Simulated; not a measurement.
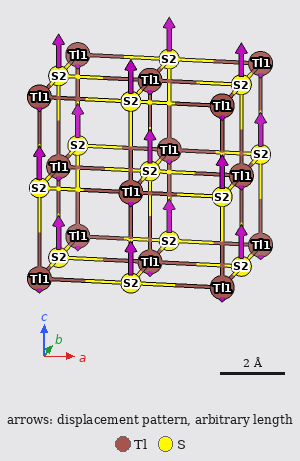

One vibrational mode of crystalline TlS (a generated structure) at the zone centre. The purple arrows are the displacements of the atoms (eigenvector over the root of the mass), of arbitrary overall length and sign. A ball-and-stick model of the conventional cell (4 times the calculation's cell), seen slightly off an axis. Lengths and directions refer to the drawn axes.

Level of theory: DFT PBE, scalar-relativistic, plane waves, PAW. (plane-wave cutoff 420 eV; k-point mesh 16 × 16 × 16; occupations fermi dirac; smearing width 0.15 eV; no spin polarisation)

The frequencies depend somewhat on the k-mesh and the smearing.

### Describe the mode and give its frequency.

This is the T₁u mode (triply degenerate; one member of the set is drawn) at 3.29 THz, the only optical level, infrared-active by symmetry. The S sublattice moves against the Tl sublattice, along c; it stretches the shortest S–Tl bonds (2.93 Å); the kinetic energy is shared as S 86 %, Tl 14 %. The crystal is a metal, so free carriers screen the infrared response.

The PBE phonon run behind this took 38 s (wall time) on one thread of Intel Xeon Platinum 8559C (Emerald Rapids), with a peak memory of 0.95 GiB. The command was `dft run input.yaml --threads 1 --pin off --max-ram 2048MiB --backend cpu --events-out ev --progress --plain --runs-dir out`. The host was shared, so the time is rough. The program was a development build.
